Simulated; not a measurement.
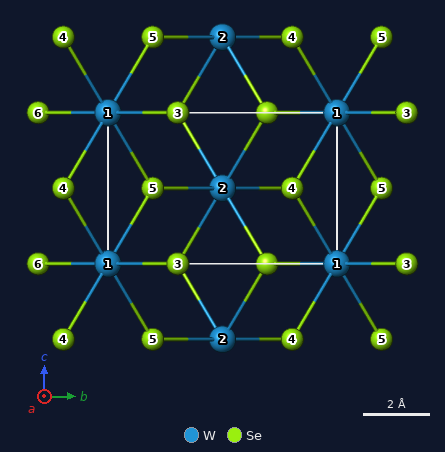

This is the input geometry for a relaxation of solid WSe₂ (built on the rutile type). A ball-and-stick model of the cell of the calculation, seen along the a axis.

The calculation used DFT, PBEsol, plane waves, PAW.

Input
```yaml
crystal:
  lattice:
    - [6.98790999, 0.0, 0.0]
    - [0.0, 6.98790999, 0.0]
    - [0.0, 0.0, 4.6120205934]
  atoms:
    - { symbol: W, position: [0.0, 0.0, 0.0] }
    - { symbol: W, position: [0.5, 0.5, 0.5] }
    - { symbol: Se, position: [0.305, 0.305, 0.0] }
    - { symbol: Se, position: [0.195, 0.805, 0.5] }
    - { symbol: Se, position: [0.805, 0.195, 0.5] }
    - { symbol: Se, position: [0.695, 0.695, 0.0] }
kpoints:
  mp_grid: { grid: [4, 4, 4] }
hamiltonian:
  xc: pbesol
scf:
  occupations: { method: fermi_dirac, width: 0.03 }
relax:
  f_tol: 0.01
  cell: {}
  max_steps: 120
```

Command:
```bash
dft run input.yaml --threads 2 --pin off --max-ram 29491MiB --backend cpu --events-out ev --progress --plain --runs-dir out
```

What does the optimiser find from here?

Answer. Over 8 accepted moves (10 points after the start) the energy falls by 1733 meV per atom. The largest force component goes from 0.56 to 0.00065 eV/Å. The pressure goes from −18.93 to −0.01 GPa. The line search rejected the trial step at point 6 of the run, counted from 0. The SCF was repeated once at an unchanged geometry on a basis and grid sized afresh for the cell, which shifted the energy by 0.9 meV per atom at most. The largest moves relative to the cell, 0.17 Å, are those of Se3, Se4, Se5 and Se6. Se4 goes along [1 −1 0]. W stays in place. The volume changes by −44.3 %, with a = b 6.988 → 6.128 Å (−12.3 %), c 4.612 → 3.341 Å (−27.6 %). Near-neighbour distances that change, for instance: Se3–Se3 4.612 → 3.341 Å, W1–Se3 3.014 → 2.476 Å, W1–Se4 3.005 → 2.498 Å. Among the angles between lasting bonds that change: Se4–W1–Se5 79.8° → 96.1°, Se4–W1–Se4 100.2° → 83.9°, W2–Se3–W2 100.2° → 83.9°. The space group stays P4_2/mnm (No. 136). The run took 39 s on 2 threads of AMD EPYC 7R13 Processor (Zen 3), on a shared host, peak memory 0.74 GiB.

The structure at the end:

```
W Se
1.0
     6.12810    0.00000    0.00000
     0.00000    6.12810    0.00000
     0.00000    0.00000    3.34129
W Se
2 4
Direct
  0.00000 0.00000 0.00000
  0.50000 0.50000 0.50000
  0.28571 0.28571 0.00000
  0.21429 0.78571 0.50000
  0.78571 0.21429 0.50000
  0.71429 0.71429 0.00000
```

The end point in the same view:

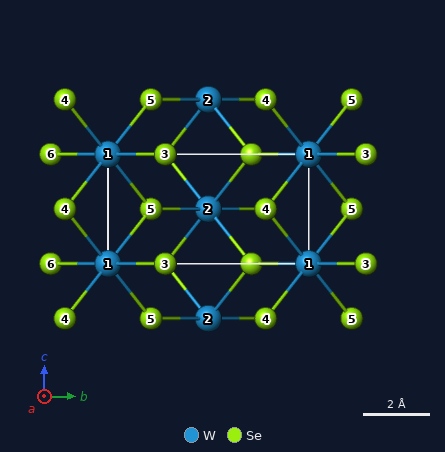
